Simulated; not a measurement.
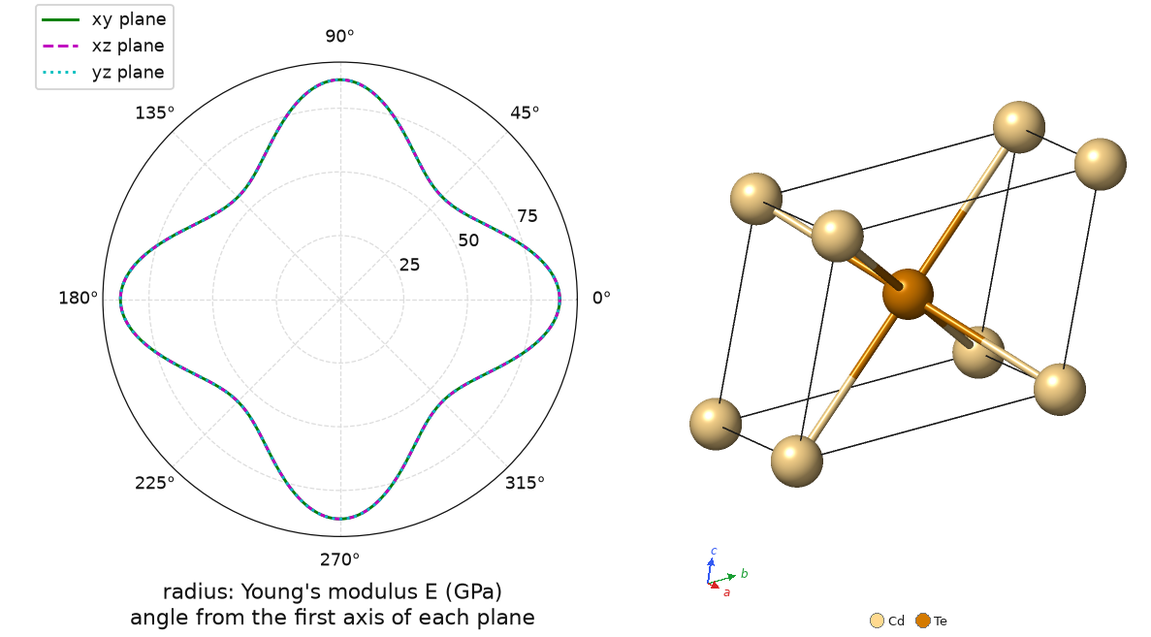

The plot gives the computed Young's modulus as a function of direction in the xy, xz and yz planes for CdTe, space group Fm-3m (No. 225) (cell built by us, not taken from a database). The cell is drawn beside the plot.

Starting cell:
```
CELL_PARAMETERS angstrom
0.00000 2.98720 2.98720
2.98720 0.00000 2.98720
2.98720 2.98720 0.00000
ATOMIC_POSITIONS crystal
Cd 0.00000 0.00000 0.00000
Te 0.50000 0.50000 0.50000
```

Computed with an electronic-structure code: elastic stress-strain coefficients at zero temperature from small strains of the given cell, Voigt order xx yy zz yz xz xy, Cartesian axes of the cell vectors; plane waves with PAW datasets, Γ-centred k mesh. Level: LDA, no spin polarisation.

wave cutoff 420 eV; k mesh 12×12×12; occupations Fermi–Dirac; smearing width 0.15 eV; ions relaxed; strain amplitude 0.005.

This calculation gives: bulk modulus 55.6 GPa, shear modulus 24.2 GPa, least Young's modulus over all directions 50.9 GPa and largest 86.2 GPa.

Now the cell is expanded by 6.9 % in volume, to 28.48 Å³/atom. What happens?

The bulk modulus falls from 55.6 to 38.9 GPa (−30 %), the shear modulus falls from 24.2 to 19.5 GPa (−19 %), the least Young's modulus over all directions falls from 50.9 to 46.8 GPa (−8.1 %) and the largest falls from 86.2 to 55.3 GPa (−36 %). The shift of the bulk modulus amounts to a pressure derivative K′ = −d ln K/d ln V of 5.38.

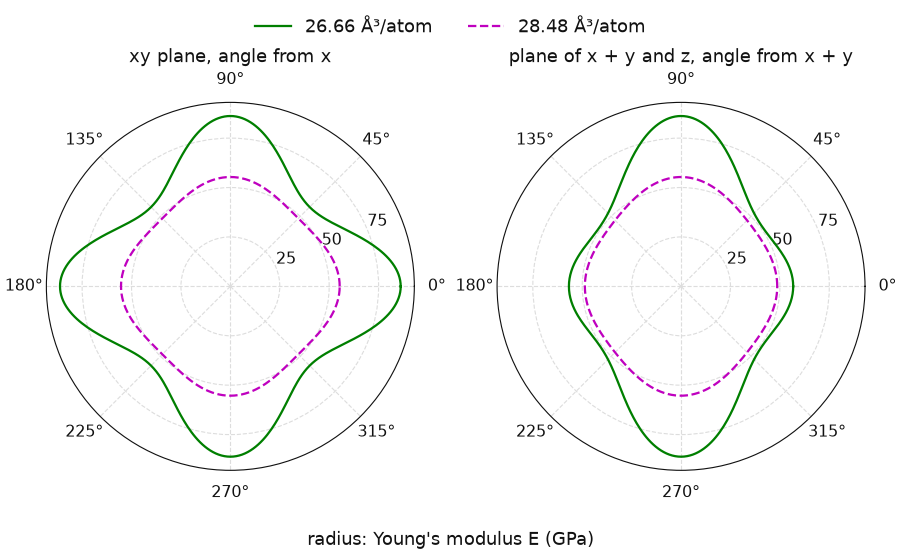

The two results together.

For both, limits of the calculation: metal sensitive to the k mesh.

Of two timed runs behind this (LDA elastic-constant; inputs of 2 atoms), the shorter took 3.2 min of wall time and the longer 3.5 min, on one thread of Intel Xeon at 2.5 GHz (Skylake/Cascade Lake). Launch command: `dft run input.yaml --threads 1 --pin off --max-ram 2560MiB --backend cpu --events-out ev --progress --plain --runs-dir out`. The hosts were shared with other jobs. The program was a development build.
